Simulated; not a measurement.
# Geometry relaxation of TlBiS₂ (part 1 of 3)

System: TlBiS₂ (R-3m, 4 atoms in the cell).
Method: DFT, PBE, plane waves, PAW, no spin polarisation.

The structure was built on a prototype by a generator; it need not be a known phase. Figures and captions count atoms from 1; the log counts them from 0 in places.

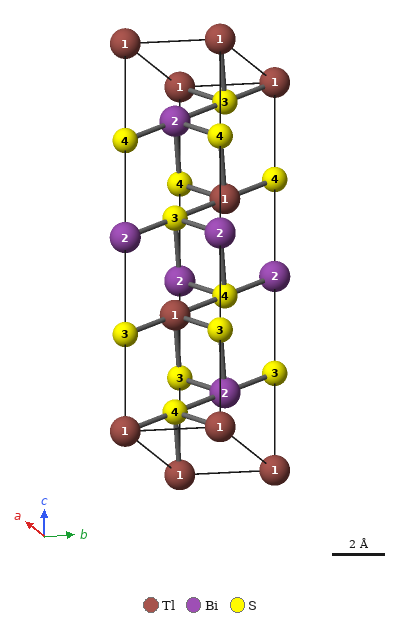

Fig. 1: The structure as given in the input (ball-and-stick view of the cell 3 times as large as that of the calculation, set on its symmetry axes, seen at an oblique angle; atoms are numbered from 1 in the order of the input). An atom can appear more than once, as a periodic image.

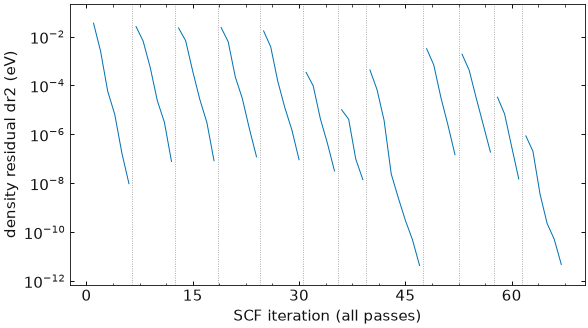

Fig. 2: Convergence of the self-consistent field: density residual dr2 against the SCF iteration. The dotted lines part the SCF passes of the relaxation: geometry steps, rejected trials and re-solves on a re-selected basis. The 12 passes take 4 to 8 iterations each, 67 in all.

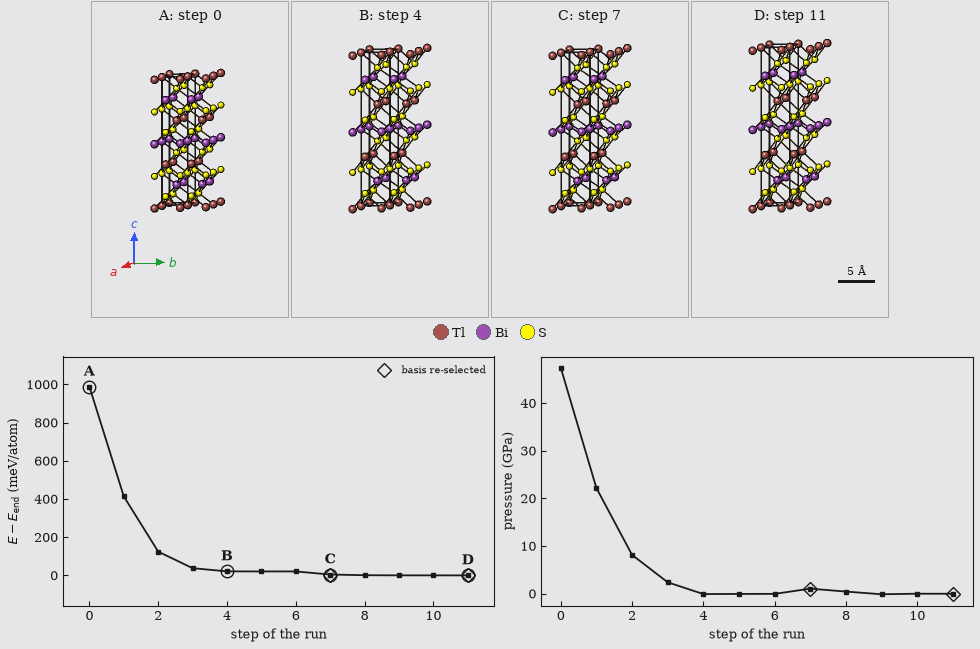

Fig. 3: Frames of the relaxation (ball-and-stick view of the cell 3 times as large as that of the calculation, set on its symmetry axes, repeated 2 × 2 × 1, seen slightly off an axis) above the curves, on which the letters mark them (the first geometry is step 0 here and step 1 in the log).

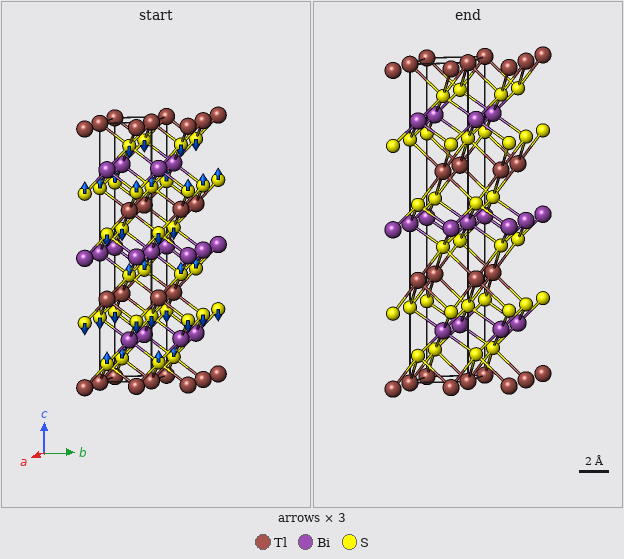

Fig. 4: Before (left) and after (right) the relaxation, at one scale (ball-and-stick view of the cell 3 times as large as that of the calculation, set on its symmetry axes, repeated 2 × 2 × 1, seen slightly off an axis). The blue arrows give the displacements (without the part carried along by the change of the cell), magnified 3 times. The largest moves relative to the cell, 0.29 Å, are those of S3 and S4. Bi and Tl stay in place. The volume changes by +55.3 %, with a = b 3.702 → 4.158 Å (+12.3 %), c 18.137 → 22.334 Å (+23.1 %). Among the contacts that change: Tl1–S3 2.618 → 3.226 Å, Bi2–S3 2.618 → 2.867 Å. Among the angles that change: S3–Tl1–S3 90.0° → 80.2°, S3–Tl1–S4 90.0° → 99.8°, Tl1–S4–Tl1 90.0° → 80.2°. The space group stays R-3m (No. 166). The energy falls by 988 meV per atom in 9 geometry steps. The largest force component goes from 0.04 to 0.00024 eV/Å. The pressure goes from 47.41 to −0.02 GPa. 1 further SCF at an unchanged geometry re-selected the plane-wave basis for the new cell. The energy change given includes the shifts at the re-selections in mid-walk, which come without any move. A last SCF at the same geometry on a re-selected plane-wave basis shifts the energy by −0.1 meV per atom. (Atoms are counted from 1 in the order of the input.)

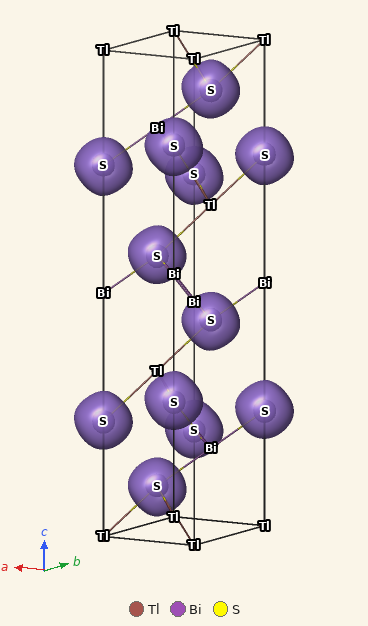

Fig. 5: Isosurface of the ELF at 0.65 (purple), seen at an oblique angle. Core shells and regions of very low density are left out. Sticks mark near contacts. The outline is the cell set on symmetry axes. Values along the shortest contacts: Bi–S (2.87 Å): the ELF peaks at about 0.85 in the valence shell of S, 0.8 Å from its nucleus, and drops to about 0.30 between the two atoms. Core electrons are frozen (PAW), so the fields are smoothed inside the atomic spheres.

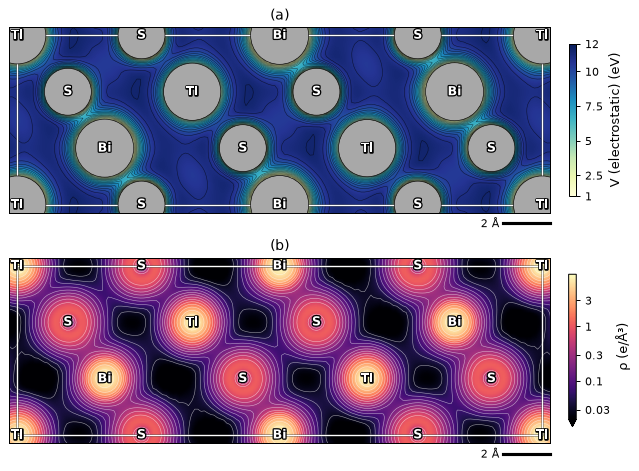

Fig. 6: (a) electrostatic potential (local pseudopotential plus Hartree) felt by an electron; (b) valence electron density on the (110) plane of the conventional cell. Grey discs, where drawn, cover atomic cores. The section cuts through Tl, Bi and S sites. Bi–S (2.87 Å): ρ is about 0.29 e/Å³ halfway. Tl–S (3.23 Å): the density is about 0.13 e/Å³ at the midpoint. Away from the nuclei the density in this plane falls to 0.01 e/Å³ at its lowest. Outside the cores the potential energy rises away from the atoms and is highest about 2.4 Å from the nearest atoms; outside the discs it spans about 10 eV, and its zero is arbitrary.

The input and output of the run follow.

**Input**
```yaml
crystal:
  lattice:
    - [1.8511079724, 1.0687376862, 6.0456933216]
    - [-1.8511079724, 1.0687376862, 6.0456933216]
    - [0.0, -2.1374753723, 6.0456933216]
  atoms:
    - { symbol: Tl, position: [1.0, 0.0, 0.0] }
    - { symbol: Bi, position: [0.5, 0.5, 0.5] }
    - { symbol: S, position: [0.25, 0.25, 0.25] }
    - { symbol: S, position: [0.75, 0.75, 0.75] }
kpoints:
  mp_grid: { grid: [8, 8, 8] }
hamiltonian:
  xc: pbe
scf:
  occupations: { method: fermi_dirac, width: 0.02 }
relax:
  f_tol: 0.005
  cell: {}
output:
  write_density: true
  write_potential: true
  elf: true
  volumetric_format: npy
```

Launched with:
```bash
dft run input.yaml --threads 2 --pin off --max-ram 2211MiB --backend cpu --events-out ev --progress --plain --runs-dir out
```

**What the program printed**
```
basis.fft_grid_basis auto: the FFT boxes are laid along the combinations [[1, -1, 0], [0, 1, 0], [0, -1, 1]] of the cell's own vectors, 3.702, 6.412 and 3.702 Å long. The dense box has 25×45×25 points. Along the cell's own vectors, as sized, it would have 45×45×45, 3.24 times as many. Of the 12 symmetry operations that the crystal satisfies within crystal.symmetry.tolerance (time reversal apart; of a slab, those that keep its plane) the dense box along the cell's own vectors carries 12, and the one as laid loses 8 of those. basis.fft_grid_basis: typed keeps the cell's own vectors: state it where this run's energies or levels are differenced outside the engine with another run's, or held beside a run that keeps those vectors. Those combinations have planes normal to reciprocal vector 3, as the cell's own vectors have. Each planar average written beside output.write_density, output.write_potential has a row for each plane of the box: 25. The volumetric files lie along those combinations, not along the cell's own vectors: a cube or XSF file states them, and fields.json those of NumPy files.
Engine: dft, aarch64-unknown-linux-gnu
Pseudopotentials: kind: paw
Pseudopotential: Tl, paw, valence charge 13, recommended cutoff 420 eV (normal), Tl.paw
Pseudopotential: Bi, paw, valence charge 15, recommended cutoff 420 eV (normal), Bi.paw
Pseudopotential: S, paw, valence charge 6, recommended cutoff 420 eV (normal), S.paw
Functional definition: PBE
  parameter kappa = 0.804
  parameter beta = 0.06672455060314922
  exchange = pbe_x(kappa = kappa, mu = beta*pi^2/3)
  correlation = pbe_c(beta = beta)
Crystal: 4 atoms, lattice volume = 71.763 Å³
Basis set: ecut = 420 eV, 1425 PW (Γ), FFT grids on a1−a2, a2, −a2+a3, exchange–correlation on 50×90×50 points (8 copies of the dense FFT grid, shifted against one another)
Bands: 24, of which v1, the nominal top of the filled ones, is band 20 counted from 1 (19 counted from 0)
Symmetry: 12 space group operations
Space group: R-3m (ITA 166), of the structure as read, at distance tolerance 4.2e-5 Å
k-points: 65 of 512
Non-local potential: Tl, projectors of the file, l = 0: 2, l = 1: 2, l = 2: 2, l = 3: 1
Non-local potential: Bi, projectors of the file, l = 0: 2, l = 1: 2, l = 2: 2, l = 3: 2
Non-local potential: S, projectors of the file, l = 0: 2, l = 1: 2, l = 2: 2
PAW form: soft (Blöchl's): semilocal exchange-correlation on the pseudo side does not see the compensation charge
PAW one-centre angular grid: Tl, 590 points (default); XC on 64 Gauss nodes
PAW one-centre angular grid: Bi, 590 points (default); XC on 64 Gauss nodes
PAW one-centre angular grid: S, 110 points (default); XC on 64 Gauss nodes
Initial density: superposition of atomic densities (neutral atoms: chi_scale 0, normalization atom), corrected by the library's trained network
Initial wavefunctions: pseudopotential atomic-orbital guess
Functional: x = pbe(κ = 0.804, μ = 0.2195149727645171), c = pbe(β = 0.06672455060314922)
SCF iter   1: F=—  HF=-25642.588504 eV  |F-HF|=—  |Δ(HF+E_count)|=         —  Δρ=3.57e-3  dr2=3.56e-2  ethr=1.77e-3  ⟨swp⟩=6.8  Hψ=8187  notcnv=0
preconditioner: auto → Resta (q_TF=auto, 2.475 Å⁻¹)  ε∞=4.3  [insulator: Δε(μ)=0.092 eV  Ē_g=15.253 eV  σ=0.020 eV  W_gap=0.56  n_scr=22 (ndim 8)  ℏωp=27.7 eV  f_vac=0.000  D(μ)=0.89/eV (n_scr^D=2)  ε∞_Penn≈4.3]
SCF iter   2: F=—  HF=-25642.578395 eV  |F-HF|=—  |Δ(HF+E_count)|=   1.01e-2  Δρ=1.17e-3  dr2=2.49e-3  ethr=8.91e-5  ⟨swp⟩=2.5  Hψ=2482  notcnv=0
SCF iter   3: F=—  HF=-25642.578086 eV  |F-HF|=—  |Δ(HF+E_count)|=   3.08e-4  Δρ=3.34e-4  dr2=5.81e-5  ethr=6.21e-6  ⟨swp⟩=2.0  Hψ=2052  notcnv=0
SCF iter   4: F=—  HF=-25642.578140 eV  |F-HF|=—  |Δ(HF+E_count)|=   5.36e-5  Δρ=1.09e-4  dr2=6.44e-6  ethr=1.45e-7  ⟨swp⟩=2.5  Hψ=2541  notcnv=0
SCF iter   5: F=—  HF=-25642.578144 eV  |F-HF|=—  |Δ(HF+E_count)|=   4.38e-6  Δρ=1.66e-5  dr2=1.70e-7  ethr=1.61e-8  ⟨swp⟩=2.0  Hψ=2109  notcnv=0
SCF iter   6: F=-25642.578144 eV  HF=-25642.578144 eV  |F-HF|=7.60e-9  |Δ(HF+E_count)|=   1.52e-7  Δρ=4.15e-6  dr2=9.46e-9  ethr=2.50e-10  ⟨swp⟩=9.0  Hψ=10965  notcnv=0
SCF 1 converged in 6 iterations: F = -25642.578144 eV  dr2 = 9.46e-9
  greatest PAW one-centre occupation: 0.990 electrons in one spin orbital (limit 2), on the Bi atom at site 1 (counted from 0), in its partial waves of l = 2
relax step   1: F+E_penalty+E_count = -25642.57814444 eV  Δ(F+E_penalty+E_count) = +0.000e0 eV  max|allowed force component| = 3.968e-2 eV/Å  Δτ_max = 0.0000 Å  P = +47.414 GPa  Ω = 71.763 Å³  (6 SCF iters, dr2 threshold 1.00e-7 eV, accepted)
Crystal: 4 atoms, lattice volume = 82.771 Å³
Basis set: ecut = 420 eV, 1665 PW (Γ), FFT grids on a1−a2, a2, −a2+a3, exchange–correlation on 50×90×50 points (8 copies of the dense FFT grid, shifted against one another)
Initial density: handed on by an earlier stage of this run
Initial wavefunctions: those handed on with the density
iter 1 solved again at ethr=6.10e-5 eV; its pass at ethr=3.10e-3 eV (dr2=2.44e-2 eV) is discarded
SCF iter   1: F=—  HF=-25644.878853 eV  |F-HF|=—  |Δ(HF+E_count)|=         —  Δρ=4.94e-3  dr2=2.57e-2  ethr=6.10e-5  ⟨swp⟩=1.8  Hψ=10563  notcnv=0
preconditioner: auto → Resta (q_TF=auto, 2.417 Å⁻¹)  ε∞=4.1  [insulator: Δε(μ)=0.160 eV  Ē_g=14.685 eV  σ=0.020 eV  W_gap=0.96  n_scr=22 (ndim 8)  ℏωp=25.8 eV  f_vac=0.000  D(μ)=0.04/eV (n_scr^D=0)  ε∞_Penn≈4.1]
SCF iter   2: F=—  HF=-25644.875798 eV  |F-HF|=—  |Δ(HF+E_count)|=   3.05e-3  Δρ=2.78e-3  dr2=6.53e-3  ethr=6.10e-5  ⟨swp⟩=2.2  Hψ=2216  notcnv=0
SCF iter   3: F=—  HF=-25644.876509 eV  |F-HF|=—  |Δ(HF+E_count)|=   7.10e-4  Δρ=6.96e-4  dr2=5.43e-4  ethr=1.63e-5  ⟨swp⟩=2.9  Hψ=2704  notcnv=0
SCF iter   4: F=—  HF=-25644.876713 eV  |F-HF|=—  |Δ(HF+E_count)|=   2.05e-4  Δρ=1.59e-4  dr2=2.39e-5  ethr=1.36e-6  ⟨swp⟩=2.0  Hψ=2032  notcnv=0
SCF iter   5: F=—  HF=-25644.876736 eV  |F-HF|=—  |Δ(HF+E_count)|=   2.32e-5  Δρ=4.52e-5  dr2=3.11e-6  ethr=5.98e-8  ⟨swp⟩=2.0  Hψ=2845  notcnv=0
SCF iter   6: F=-25644.876738 eV  HF=-25644.876738 eV  |F-HF|=8.21e-8  |Δ(HF+E_count)|=   1.35e-6  Δρ=9.78e-6  dr2=7.71e-8  ethr=1.00e-9  ⟨swp⟩=7.7  Hψ=12105  notcnv=0
SCF 2 converged in 6 iterations: F = -25644.876738 eV  dr2 = 7.71e-8
relax step   2: F+E_penalty+E_count = -25644.87673792 eV  Δ(F+E_penalty+E_count) = -2.299e0 eV  max|allowed force component| = 6.308e-1 eV/Å  Δτ_max = 0.0015 Å  P = +22.170 GPa  Ω = 82.771 Å³  energy of the carried Pulay correction = -3.691e-3 eV  (6 SCF iters, dr2 threshold 4.00e-7 eV, accepted)
Crystal: 4 atoms, lattice volume = 94.679 Å³
Basis set: ecut = 420 eV, 1853 PW (Γ), FFT grids on a1−a2, a2, −a2+a3, exchange–correlation on 50×90×50 points (8 copies of the dense FFT grid, shifted against one another)
iter 1 solved again at ethr=5.47e-5 eV; its pass at ethr=3.10e-3 eV (dr2=2.19e-2 eV) is discarded
SCF iter   1: F=—  HF=-25646.033885 eV  |F-HF|=—  |Δ(HF+E_count)|=         —  Δρ=3.95e-3  dr2=2.25e-2  ethr=5.47e-5  ⟨swp⟩=2.0  Hψ=10645  notcnv=0
preconditioner: auto → Resta (q_TF=auto, 2.363 Å⁻¹)  ε∞=3.9  [insulator: Δε(μ)=0.158 eV  Ē_g=14.272 eV  σ=0.020 eV  W_gap=0.96  n_scr=22 (ndim 8)  ℏωp=24.1 eV  f_vac=0.004  D(μ)=0.01/eV (n_scr^D=0)  ε∞_Penn≈3.9]
SCF iter   2: F=—  HF=-25646.032512 eV  |F-HF|=—  |Δ(HF+E_count)|=   1.37e-3  Δρ=2.44e-3  dr2=6.75e-3  ethr=5.47e-5  ⟨swp⟩=2.0  Hψ=1828  notcnv=0
SCF iter   3: F=—  HF=-25646.033164 eV  |F-HF|=—  |Δ(HF+E_count)|=   6.52e-4  Δρ=4.55e-4  dr2=3.77e-4  ethr=1.69e-5  ⟨swp⟩=2.2  Hψ=2477  notcnv=0
SCF iter   4: F=—  HF=-25646.033415 eV  |F-HF|=—  |Δ(HF+E_count)|=   2.52e-4  Δρ=1.60e-4  dr2=2.66e-5  ethr=9.44e-7  ⟨swp⟩=2.0  Hψ=2127  notcnv=0
SCF iter   5: F=—  HF=-25646.033445 eV  |F-HF|=—  |Δ(HF+E_count)|=   2.98e-5  Δρ=4.51e-5  dr2=2.98e-6  ethr=6.66e-8  ⟨swp⟩=2.0  Hψ=2861  notcnv=0
SCF iter   6: F=-25646.033447 eV  HF=-25646.033447 eV  |F-HF|=1.65e-7  |Δ(HF+E_count)|=   1.62e-6  Δρ=9.74e-6  dr2=8.28e-8  ethr=1.00e-9  ⟨swp⟩=9.9  Hψ=13528  notcnv=0
SCF 3 converged in 6 iterations: F = -25646.033447 eV  dr2 = 8.28e-8
relax step   3: F+E_penalty+E_count = -25646.03344694 eV  Δ(F+E_penalty+E_count) = -1.157e0 eV  max|allowed force component| = 4.952e-1 eV/Å  Δτ_max = 0.0718 Å  P = +8.132 GPa  Ω = 94.679 Å³  energy of the carried Pulay correction = -7.139e-3 eV  (6 SCF iters, dr2 threshold 4.00e-7 eV, accepted)
```

Run time: the PBE relaxation behind this (4 atoms in its input) took 87 s on 2 threads of Arm Neoverse N1, with a peak memory of 0.49 GiB. The host was shared with other jobs. The program was a development build.
